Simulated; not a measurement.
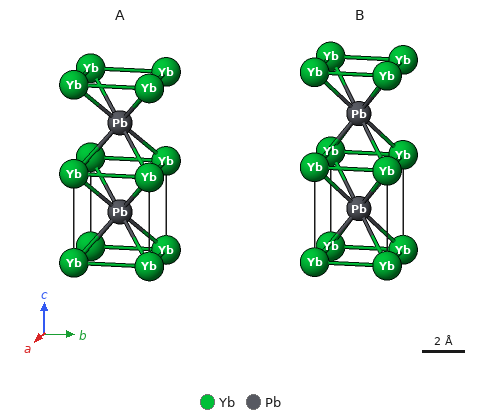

Two geometries of crystalline YbPb (a generated structure, set up in P4/mmm), drawn at one scale. One is the start of a relaxation, the other its converged end. A ball-and-stick model of the cell of the calculation, repeated 1 × 1 × 2 with one cell outlined, seen slightly off an axis.

Level of theory: DFT PBE, scalar-relativistic, plane waves, PAW. (plane-wave cutoff 420 eV; k-point mesh 10 × 10 × 8; occupations gaussian; smearing width 0.05 eV; no spin polarisation; cell and atoms relaxed; force threshold 0.005 eV/Å; at most 80 steps)

Q: Which one is relaxed?

A: Structure A is the relaxed one. No atom moves by more than 0.005 Å relative to the cell. The drawn cell changes as follows: a = b 3.537 → 3.680 Å (+4.0 %), c 4.636 → 4.347 Å (−6.2 %); the volume changes by +1.5 %. Near-neighbour distances that change, for instance: Yb–Yb 3.537 → 3.680 Å, Pb–Pb 3.537 → 3.680 Å, Pb–Yb 3.410 → 3.391 Å. The space group stays P4/mmm (No. 123). Over 5 accepted moves (7 points after the start) the energy falls by 8.5 meV per atom. All forces vanish by symmetry, so only the cell relaxes. The pressure goes from 0.49 to 0.02 GPa. The line search rejected the trial step at point 4 of the run, counted from 0. At 1 point the geometry stayed and the basis and grid were re-selected for the new cell (energy shift of 0.2 meV per atom at most each time).

Limits of the set-up: 4f states are treated without a Hubbard U.

Time and hardware: the PBE cell relaxation behind this (2 atoms in its input) took 12 s of wall time on 8 threads of Intel Xeon Platinum 8488C (Sapphire Rapids), with a peak memory of 0.6 GiB. Command: `dft run input.yaml --threads 8 --pin off --max-ram 14336MiB --backend cpu --events-out ev --progress --plain --runs-dir out`. The host was shared with other jobs. The program was a development build.
